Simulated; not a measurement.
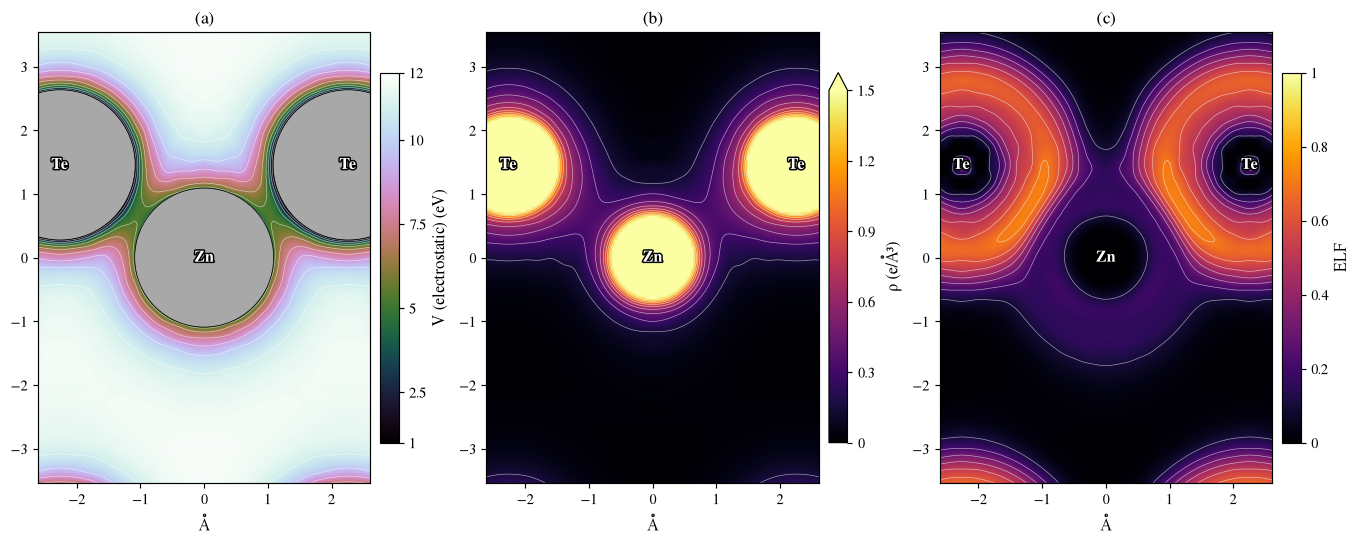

Figure. ZnHgTe$_{2}$. (a) electrostatic potential energy of an electron; (b) valence pseudo-density; (c) electron localisation function on the (100) plane of the conventional cell. Grey discs cover the atomic cores in the potential map.

Space group P-4m2; started from the ordered alloy on zincblende lattice prototype, which need not be the ambient phase; changed on purpose from its base cell (biaxial xy strain +1.2%).

Method: DFT, r2SCAN, plane waves, PAW.

**What does the map show?**

The plane passes through Zn and Te nuclei.
Zn–Te (2.69 Å): ρ is about 0.39 e/Å³ halfway, with its minimum of 0.34 e/Å³ about 1.1 Å from Zn; the ELF peaks at about 0.75 between the atoms.
The density dies away to nearly zero in the voids.
Outside the cores the potential energy rises away from the atoms and is highest about 2.8 Å from the nearest atoms; its zero is arbitrary.

**Metal or insulator at this level of theory?**

It is gapped, with a Kohn–Sham gap of 0.41 eV on the k-point mesh, an upper bound to the gap of this method.

Run time: the r2SCAN single point behind this (4 atoms in its input) took 21 s of wall time on 4 threads (processor not recorded). The command was `dft run input.yaml --threads 4 --pin off --max-ram 3686MiB --backend cpu --events-out ev --progress --plain --runs-dir out`. The program was a development build.
